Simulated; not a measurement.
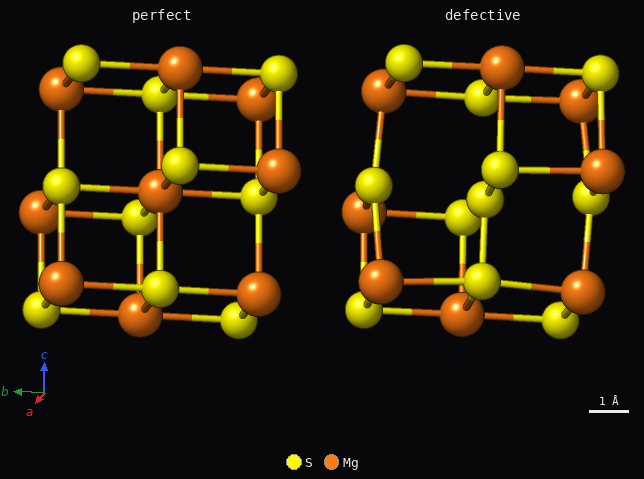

Left: perfect MgS. Right: the same region with one point defect, after relaxing the atoms in a supercell of 64 sites. The picture is a ball-and-stick view of the atoms within 4.6 Å of one point, in a slice 5.0 Å thick across the line of sight, seen from a free direction.

Computed with DFT, PBEsol, PAW, plane waves. (plane-wave cutoff 420 eV; k-point mesh 1 × 1 × 1; mesh shifted by (0.25, 0.25, 0.25); no spin polarisation) Fermi-Dirac smearing of 0.01 eV. The axes drawn are those of the host's conventional cell.

Question: What kind of defect was made?

Answer: A magnesium atom is replaced by sulfur.

The charge state of the cell is 0.

Question: How does the lattice respond?

Answer: In the host the Mg atom has 6 S at 2.59 Å; the S atom ends with 2 S at 2.14 Å. Of the host's atoms, a sulfur atom moves furthest from its site, by 0.27 Å. The S atom itself moves about 0.40 Å from where it was put, the exact value depending on how a shift of the host is counted.

The PBEsol relaxation behind this (64 atoms in its input) took 12 s of wall time on one NVIDIA GB200 GPU, with 8 threads of Arm Neoverse V2. The machine was shared, so the time is rough. The program was a development build.
